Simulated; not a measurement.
GeF2 (space group P4_2/mmc, No. 131). Coordinates: the end point of a relaxation with DFT PBE, scalar-relativistic, plane waves, PAW; the starting structure was generated, so it need not be a known form of this composition.

```
Ge F
1.0
     4.20332    0.00000    0.00000
     0.00000    4.20332    0.00000
     0.00000    0.00000    8.38497
Ge F
2 4
Direct
  0.00000 0.00000 0.00000
  0.00000 0.00000 0.50000
  0.50000 0.00000 0.00000
  0.00000 0.50000 0.50000
  0.00000 0.00000 0.25000
  0.00000 0.00000 0.75000
```

Bonds are taken as F–Ge below 2.4 Å; no other contact counts. Atoms with one bond or none are removed and atoms with two bonds are replaced by edges, until no such atom is left.

Derive the underlying net.

The result is a uninodal 4-connected, three-periodic net: Ge is a 4-connected node. F becomes part of the edges. It is the cds net, known from CdSO4. It is a single net, without interpenetration.

```tsv
node	links	point symbol	coordination sequence
Ge	4	6^5.8	4 12 30 58 94 138 190 250 318 394
```

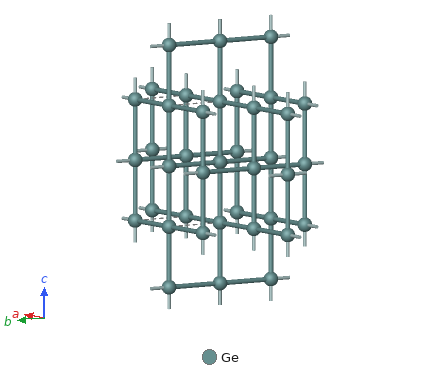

Nodes are coloured by element. Short stubs are edges that leave the cut-out.

The PBE cell relaxation behind this (6 atoms in its input) took 38 s (wall time) on one thread of Intel Xeon Platinum 8375C (Ice Lake), with a peak memory of 0.53 GiB. Launch command: `dft run input.yaml --threads 1 --pin off --max-ram 2048MiB --backend cpu --events-out ev --progress --plain --runs-dir out`. The host was shared, and the program was a development build.
